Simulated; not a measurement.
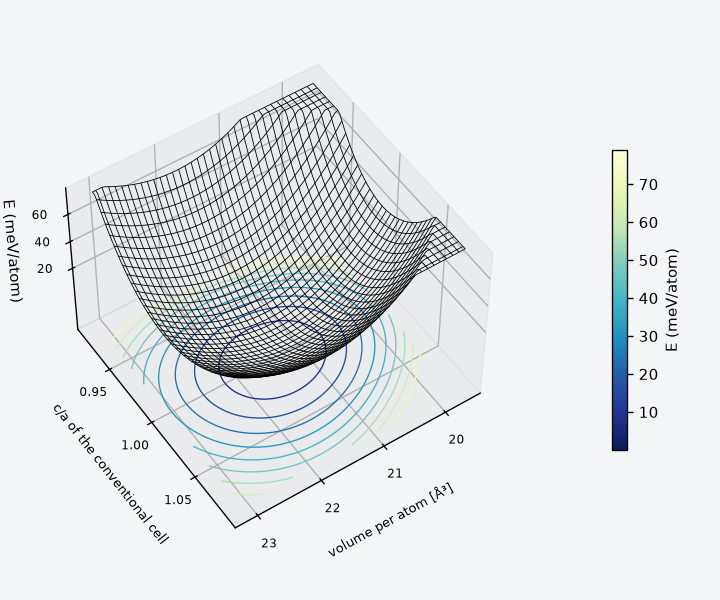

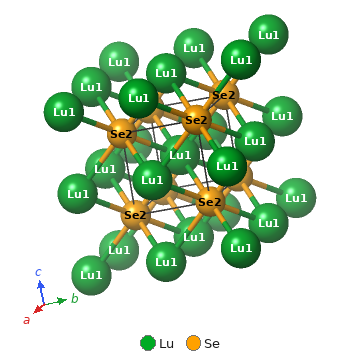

Energy landscape of LuSe (Fm-3m, No. 225; 2 atoms in the cell). The energy is mapped over volume and the cell's shape. First axis: volume per atom. Second axis: c/a of the conventional cell. Nothing is relaxed (symmetry fixes all fractional coordinates). The grid has 7 × 7 points. Points are written as (first, second). Energies are in meV/atom, from the lowest grid point. Method: DFT PBEsol, scalar-relativistic, plane waves, PAW. Settings: cutoff 420 eV, k-mesh 16×16×16, gaussian smearing 0.15 eV, no spin polarisation.

The picture shows a relief with its contours projected below, the highest walls cut off. Between grid points the surface is interpolated. The second picture is the structure at the lowest point

Summarise what can be read from the map.

Answer. The lowest grid point is at (21.39 Å³, 1.000). No other kind of well shows on this grid. The highest grid point, (19.68 Å³, 0.923), lies 136 meV/atom above the lowest. Round the minimum the two coordinates are nearly uncoupled.

Grid values (meV/atom):

| c/a of the conventional cell ↓, volume per atom → | 19.68 | 20.25 | 20.82 | 21.39 | 21.96 | 22.53 | 23.10 |
| --- | --- | --- | --- | --- | --- | --- | --- |
| 1.083 | 122 | 88 | 67 | 55 | 54 | 59 | 72 |
| 1.055 | 81 | 51 | 33 | 26 | 27 | 36 | 52 |
| 1.027 | 55 | 28 | 12 | 7 | 10 | 21 | 39 |
| 1.000 | 46 | 20 | 5 | 0 | 4 | 16 | 34 |
| 0.974 | 56 | 28 | 12 | 7 | 11 | 22 | 39 |
| 0.948 | 84 | 54 | 36 | 29 | 30 | 39 | 55 |
| 0.923 | 136 | 101 | 79 | 68 | 65 | 71 | 83 |

Time for the 49 points that were run: 10 min on 2 threads of Arm Neoverse V1, with other jobs on the host.
